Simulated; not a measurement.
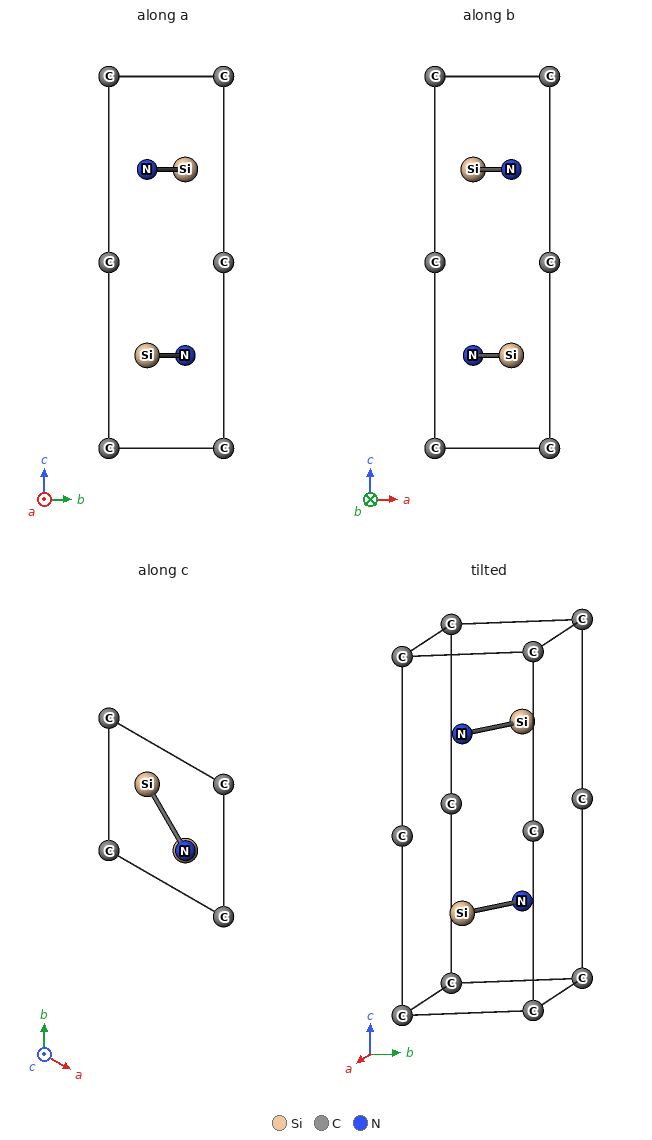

Structure drawing (ball-and-stick), viewed along the a axis, along the b axis, along the c axis and slightly off an axis. The box is the conventional unit cell; atoms on or close to its faces, edges and corners are drawn wherever they repeat.

Lattice parameters: a = 2.9664 Å, b = 2.9664 Å, c = 8.3348 Å, α = 90.000°, β = 90.000°, γ = 120.000°.

Put the structure into a CIF with its space group and independent sites.

Answer.
```cif
data_structure
_symmetry_space_group_name_H-M 'P 63/m m c'
_symmetry_Int_Tables_number 194
_cell_length_a 2.9664
_cell_length_b 2.9664
_cell_length_c 8.3348
_cell_angle_alpha 90.000
_cell_angle_beta 90.000
_cell_angle_gamma 120.000
_cell_volume 63.51
loop_
_atom_site_label
_atom_site_type_symbol
_atom_site_symmetry_multiplicity
_atom_site_Wyckoff_symbol
_atom_site_fract_x
_atom_site_fract_y
_atom_site_fract_z
_atom_site_occupancy
Si1 Si 2 d 0.3333 0.6667 0.7500 1
C1 C 2 a 0.0000 0.0000 0.0000 1
N1 N 2 c 0.3333 0.6667 0.2500 1
```

The model was built from a structure type filled with these elements by a generator (whether the compound takes this form wasn't checked). The final geometry of a relaxation with DFT PBE, scalar-relativistic, plane waves, PAW is shown.

The PBE cell relaxation behind this (6 atoms in its input) took 17 s of wall time on one thread of Arm Neoverse V2, with a peak memory of 0.37 GiB. Launch command: `dft run input.yaml --threads 1 --pin off --max-ram 2560MiB --backend cpu --events-out ev --progress --plain --runs-dir out`. The host was shared, and the program was a development build.
